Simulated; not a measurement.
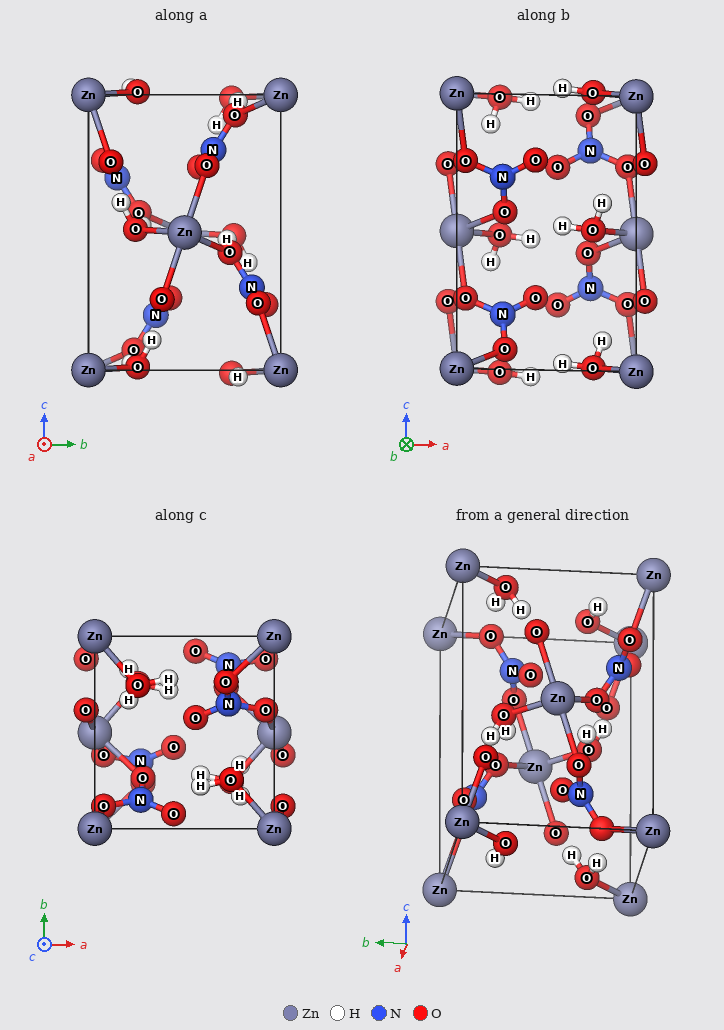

This ball-and-stick model is shown along the a axis, along the b axis, along the c axis and from a general direction. The conventional unit cell is drawn as a box.

Size of the cell: a = 5.581 Å, b = 5.978 Å, c = 8.557 Å, α = 90.00°, β = 91.00°, γ = 90.00°.

The composition is ZnH$_{4}$N$_{2}$O$_{8}$.

Question: Describe the environment of the N atoms.

Answer: Each N has three O in a trigonal planar arrangement at about 1.2 to 1.3 Å.

Question: What is the coordination of H?

Answer: Each H has one O at about 1.0 Å.

Question: What extended units do the bonds make?

Answer: The contacts within bonding distance build ZnH4N2O8 layers parallel to (100).

Its origin is a structure as deposited in the Crystallography Open Database. The cell was then strained or its atoms displaced on purpose. The atoms were relaxed in a fixed cell with DFT, PBE, plane-wave PAW, scalar-relativistic.

Timing: the run behind this (30 atoms in its input) took 73 s (wall time) on 4 threads of Arm Neoverse V1, with a peak memory of 1.2 GiB. The host was shared, so the time is rough. The program was a development build.
